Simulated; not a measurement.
Al2Pt

```cif
data_structure
_symmetry_space_group_name_H-M 'P 1'
_symmetry_Int_Tables_number 1
_cell_length_a 5.0133
_cell_length_b 5.0133
_cell_length_c 4.2366
_cell_angle_alpha 90.000
_cell_angle_beta 90.000
_cell_angle_gamma 120.000
_cell_volume 92.22
loop_
_atom_site_label
_atom_site_type_symbol
_atom_site_fract_x
_atom_site_fract_y
_atom_site_fract_z
_atom_site_occupancy
Al1 Al 0.35419 0.00000 0.50000 1
Al2 Al 0.00000 0.35419 0.50000 1
Al3 Al 0.64581 0.64581 0.50000 1
Al4 Al 0.00000 0.00000 0.00000 1
Pt1 Pt 0.33333 0.66667 0.00000 1
Pt2 Pt 0.66667 0.33333 0.00000 1
```

Space group P-62m; a structure generated by program, which may or may not match a known phase.

Computed with an electronic-structure code, DFT PBE, scalar-relativistic, plane waves, PAW.

Question: Predict the valence pseudo-density and electron localisation function between the atoms.

Answer: Al–Pt (2.67 Å): ρ is about 0.37 e/Å³ halfway; the ELF is about 0.45 at the midpoint.

Question: Does the calculation make it a metal, or give it a gap?

Answer: It has no gap at the Fermi level at this level of theory.

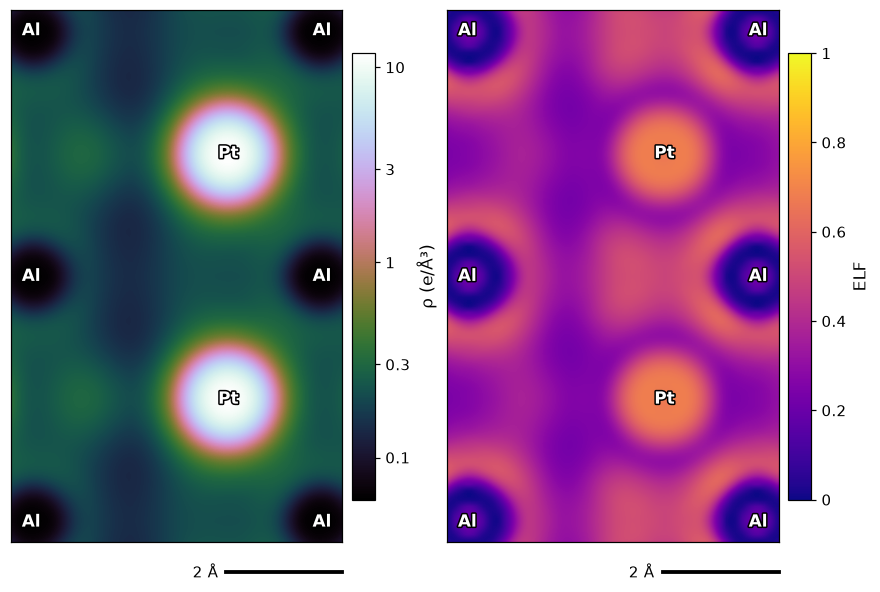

Computed valence pseudo-density and electron localisation function on the (100) plane of the conventional cell, in this order. 

Core electrons are frozen (PAW), and the valence fields are smoothed inside the atomic spheres.

The PBE cell relaxation behind this (6 atoms in its input) needed 88 s of wall time on one thread of Intel Xeon at 2.7 GHz, with a peak memory of 0.55 GiB. The command was `dft run input.yaml --threads 1 --pin off --max-ram 2560MiB --backend cpu --events-out ev --progress --plain --runs-dir out`. The host was shared, so the time is rough. The program was a development build.
